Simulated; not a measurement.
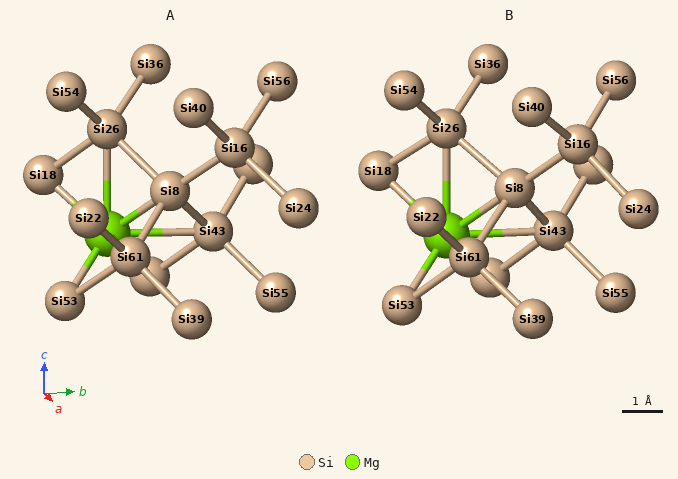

Two geometries of a defect cell of composition Si$_{64}$Mg (cell charge +2), drawn at one scale. One is the start of a relaxation, the other its converged end. The picture is a ball-and-stick view of the atoms within 4.2 Å of the atom that moves most (axes of the cell of the calculation (origin shifted)), seen slightly off an axis.

Method: DFT, PBEsol, PAW, plane waves. Settings: plane-wave cutoff 420 eV; k-point mesh 1 × 1 × 1; mesh shifted by (0.25, 0.25, 0.25); no spin polarisation; atoms relaxed in a fixed cell; force threshold 0.03 eV/Å; at most 80 steps.

**Which one is relaxed?**

Structure B is the relaxed one. The energy falls by 1.225 eV per cell of the calculation in 4 geometry steps. Largest force component: 1.7 eV/Å at the start, 0.004 eV/Å at the end. A Si atom moves most: 0.17 Å along [1 2 1]. Largest moves by element: Si 0.17 Å, Mg 0.05 Å. The cell stays as it was. Among the contacts that change: Mg–Si 2.306 → 2.500 Å, Mg–Si 2.354 → 2.512 Å, Si–Si 2.301 → 2.435 Å, Mg–Si 2.384 → 2.500 Å. Bond angles that change, for instance: Si–Si–Si 108.5° → 114.7°, Si–Si–Si 109.8° → 114.7°, Si–Si–Si 110.8° → 106.1°. The run took 3 s on 1 × NVIDIA GB200 with 8 threads of Arm Neoverse-V2, peak memory 1.7 GiB.

Limits of the set-up: the cell is charged, on a uniform background, and energies carry no finite-size correction.
